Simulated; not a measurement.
```
Eu P
1.0
     5.61856    2.80928    2.80928
     2.80928    5.61856    2.80928
     2.80928    2.80928    5.61856
Eu P
2 2
Direct
  0.00000 0.00000 0.00000
  0.50000 0.50000 0.50000
  0.25000 0.25000 0.25000
  0.75000 0.75000 0.75000
```

Space group Fm-3m (the run itself found R-3m); built by placing these elements on a known structure type; computed pressure about 10 GPa in this cell; site moments Eu: +6.4 μB and −6.4 μB in one cell of 4 atoms (antiferromagnetic in this solution, which needn't be the ground state, with some nearest magnetic neighbours parallel and some opposed); no Hubbard U on the f states and no spin–orbit coupling; spin-polarised.

These are results of an electronic-structure code, DFT, PAW plane waves, PBE, not measurements.

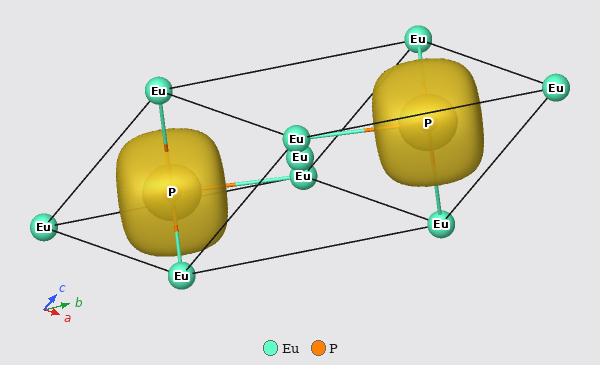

EuP. Isosurface of the ELF at 0.65 (yellow), seen slightly off an axis. Core shells are left out. Sticks mark near contacts.

In a PAW calculation such maps are meaningful between the atoms, not at the nuclei.

### Where are the electrons localised?

The ELF exceeds this value in two regions wrapped around P (the valence shell of each), counted in one cell of 4 atoms. Any copies at cell faces, edges or corners count once. Along the contacts the grid gives the following. Eu–P (2.81 Å): the ELF peaks at about 0.85 in the valence shell of P, 0.9 Å from its nucleus, and drops to about 0.20 between the two atoms.

Time and hardware: the run behind this (4 atoms in its input) took 64 s of wall time on one thread (processor not recorded). The program was a development build.
